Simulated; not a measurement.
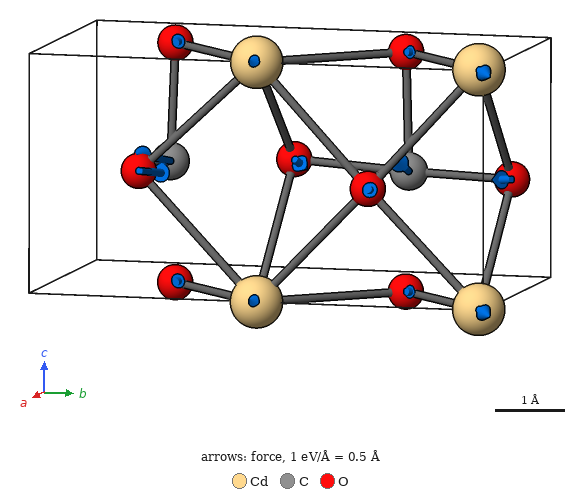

Starting geometry of crystalline CdCO₃ (built on the KZnF3-221 type type) with the computed forces as blue arrows. A ball-and-stick model of the cell of the calculation, seen slightly off an axis.

Case: shaken.

The calculation used DFT, PBEsol, plane waves, PAW. (plane-wave cutoff 420 eV; k-point mesh 6 × 4 × 6; occupations fermi dirac; smearing width 0.05 eV; no spin polarisation; cell and atoms relaxed; force threshold 0.01 eV/Å; at most 120 steps)

> What follows when this structure is relaxed?

It isn't relaxed: the largest force vector, on a C atom, is 2.82 eV/Å. The final displacements follow the starting forces only in part (cosine between the two patterns 0.41). The atom that moves furthest relative to the cell is an O atom (1.01 Å along [−3 1 2]). Largest moves by element: O 1.01 Å, C 0.94 Å, Cd 0.90 Å. The volume changes by +37.8 %, with a 3.492 → 3.986 Å (+14.2 %), b 6.864 → 7.971 Å (+16.1 %), c 3.511 → 3.986 Å (+13.5 %), α 89.8° → 104.7°, β 90.2° → 75.3°, γ 90.0° → 104.7°. Among the contacts that change: Cd–O 2.330 → 4.432 Å, Cd–O 2.396 → 4.432 Å, Cd–O 2.454 → 4.432 Å, C–O 1.579 → 3.357 Å. New near contacts form: C–O (1.70 → 1.29 Å). Near contacts open: Cd–O (2.33 → 4.43 Å), Cd–O (2.34 → 3.40 Å), Cd–O (2.40 → 4.43 Å), Cd–O (2.44 → 3.40 Å). Bond angles that change, for instance: O–Cd–O 122.8° → 86.1°, O–C–O 84.4° → 120.0°, O–Cd–O 120.8° → 86.1°. The space group (tolerance 0.01 Å) goes from P1 (No. 1) to R32 (No. 155). After 27 accepted moves (33 points after the start) the energy has fallen by 1771 meV per atom. Largest force component: 2.8 eV/Å at the start, 0.00042 eV/Å at the end. Pressure: 1.80 GPa at the start and 0.00 GPa at the end. The line search rejected the trial step at point 26 of the run, counted from 0. At 5 points the geometry stayed and the basis and grid were re-selected for the new cell (energy shift of 75.8 meV per atom at most each time). The run took 5.1 min on 2 threads of Intel(R) Xeon(R) 6975P-C (Granite Rapids) (shared host), peak memory 0.67 GiB.
